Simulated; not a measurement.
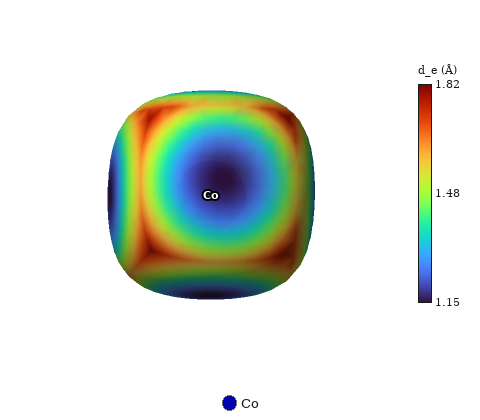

Hirshfeld surface computed for one Co atom in Co (Pm-3m, No. 221), coloured by d_e.

The surface is where the fragment's share of the procrystal density (the sum of the densities of spherically averaged neutral Hartree-Fock atoms) equals one half. d_i and d_e are the distances from the surface to the nearest nucleus inside and outside.

Origin of the cell: the end point of a relaxation with the program, DFT, LDA (PW92), plane waves (420 eV) with PAW, scalar-relativistic; the starting structure was generated, so it need not be a known form of this composition.

```yaml
crystal:
  lattice:
    - [2.22275, 0.00000, 0.00000]
    - [0.00000, 2.22275, 0.00000]
    - [0.00000, 0.00000, 2.22275]
  atoms:
    - { symbol: Co, position: [0.00000, 0.00000, 0.00000] }
```

### What is the shortest distance from the fragment to an atom outside it?

Co–Co, 2.22 Å.

### How is the surface shared among contacts (nearest atom inside ··· nearest atom outside)?

Co···Co 100 %. The surface faces 6 neighbours with more than 2 % of its area each: 6 Co.

### Give the size and shape of the surface.

It encloses about 6.8 Å³, has an area of about 18 Å² and a globularity of 0.98 (1 for a sphere).

Run time: the run behind this (2 atoms in its input) took 15 s of wall time on 2 threads of Intel Xeon Platinum 8488C (Sapphire Rapids). The command was `dft run input.yaml --threads 2 --pin off --max-ram 5120MiB --backend cpu --events-out ev --progress --plain --runs-dir out`. The host was shared with other jobs. The program was a development build.
